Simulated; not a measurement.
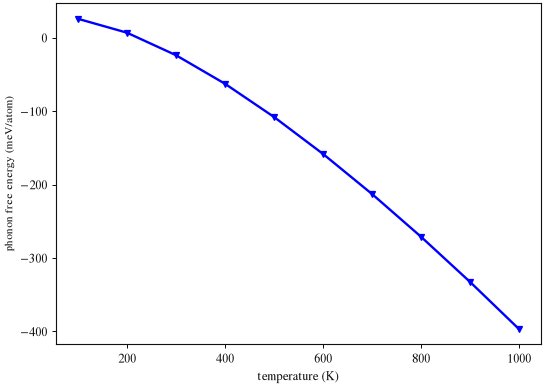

The figure shows the phonon free energy against temperature for LaP, space group Fm-3m (No. 225) (cell built by us, not taken from a database).

Structure:
```yaml
crystal:
  lattice:
    - [0.00000, 2.98949, 2.98949]
    - [2.98949, 0.00000, 2.98949]
    - [2.98949, 2.98949, 0.00000]
  atoms:
    - { symbol: La, position: [0.50000, 0.50000, 0.50000] }
    - { symbol: P, position: [0.00000, 0.00000, 0.00000] }
```

Computed with an electronic-structure code: plane-wave density functional theory, PAW datasets, Gaussian smearing 0.15 eV: harmonic lattice thermodynamics at fixed volume from displacements in the supercell given. Level: PBEsol, no spin polarisation.

| setting | value |
| --- | --- |
| PAW set | soft_2 |
| wave cutoff | 420 eV |
| symmetry use | detected |
| k mesh of unit cell | 10×10×10 |
| supercell | (2, 2, 2) |

How does the phonon free energy vary with temperature?

It falls from 26 meV/atom at temperature 100 K to −397 meV/atom at 1000 K.

What does the calculation give for the zero point phonon energy?

29.8 meV/atom.

Keep in mind: a metal or a gap under 0.1 eV, low and unstable modes depend on mesh and smearing.

The computed values:

```json
{"temperature (K)": "100", "phonon free energy (meV/atom)": "26"}
{"temperature (K)": "200", "phonon free energy (meV/atom)": "7"}
{"temperature (K)": "300", "phonon free energy (meV/atom)": "-24"}
{"temperature (K)": "400", "phonon free energy (meV/atom)": "-63"}
{"temperature (K)": "500", "phonon free energy (meV/atom)": "-108"}
{"temperature (K)": "600", "phonon free energy (meV/atom)": "-158"}
{"temperature (K)": "700", "phonon free energy (meV/atom)": "-213"}
{"temperature (K)": "800", "phonon free energy (meV/atom)": "-271"}
{"temperature (K)": "900", "phonon free energy (meV/atom)": "-332"}
{"temperature (K)": "1000", "phonon free energy (meV/atom)": "-397"}
```

Timing: a run of the PBEsol phonon calculation behind this needed 72 s of wall time on 4 threads of AMD EPYC (Zen 3), with a peak memory of 1.4 GiB. Command: `dft run input.yaml --threads 4 --pin off --max-ram 8192MiB --backend cpu --events-out ev --progress --plain --runs-dir out`. The host was shared, so the time is rough. The program was a development build.
